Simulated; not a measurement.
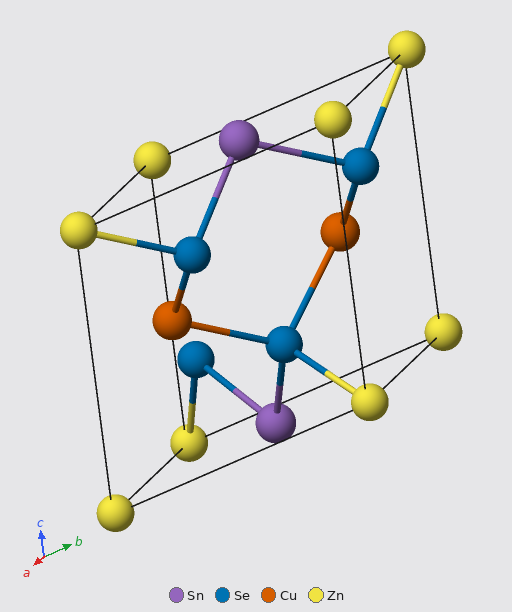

Structure drawing (ball-and-stick), viewed slightly off an axis. The simulation cell is drawn as a box.

```yaml
crystal:
  lattice:
    - [-0.00150, 5.54055, -0.00109]
    - [5.53457, -0.00150, 0.00305]
    - [2.76349, 2.77061, -5.52985]
  atoms:
    - { symbol: Sn, position: [0.51038, 0.50034, 0.00757] }
    - { symbol: Se, position: [0.63525, 0.60784, 0.27418] }
    - { symbol: Se, position: [0.39671, 0.90511, 0.72899] }
    - { symbol: Se, position: [0.08382, 0.10244, 0.28219] }
    - { symbol: Se, position: [0.89584, 0.38949, 0.74135] }
    - { symbol: Cu, position: [0.75529, 0.23990, 0.53295] }
    - { symbol: Cu, position: [0.22619, 0.74520, 0.51700] }
    - { symbol: Zn, position: [0.99417, 0.00920, 0.00137] }
```

Run with DFT, PAW plane waves, PBE and these settings: 420 eV cutoff, a 4×4×3 k-point mesh, Fermi-Dirac smearing of 0.1 eV, no spin polarisation. The pressure of the cell is 10 GPa.

What are the atomic charges by Bader's partition?

Zn +0.71 e; Cu +0.33 e; Sn +1.16 e; Se -0.66 to -0.61 e.

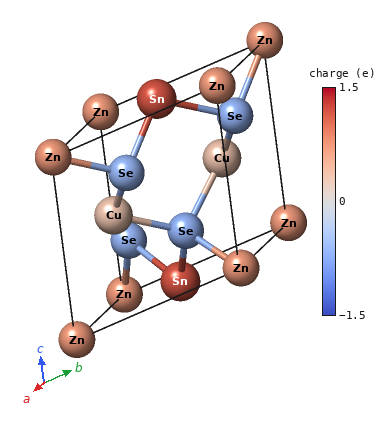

The atoms coloured by those charges.

The geometry is that of a known structure type with the cell strained and the atoms shaken on purpose, without relaxation. It was run through an electronic-structure code as a DFT input.

At this level of theory the cell isn't at rest (compressed, at 10 GPa and force components up to 1.7 eV/Å), so its distances can differ from those at equilibrium, the more so the softer the solid.

The run behind this (8 atoms in its input) needed 2.3 min of wall time on 2 threads (processor not recorded). The program was a development build.
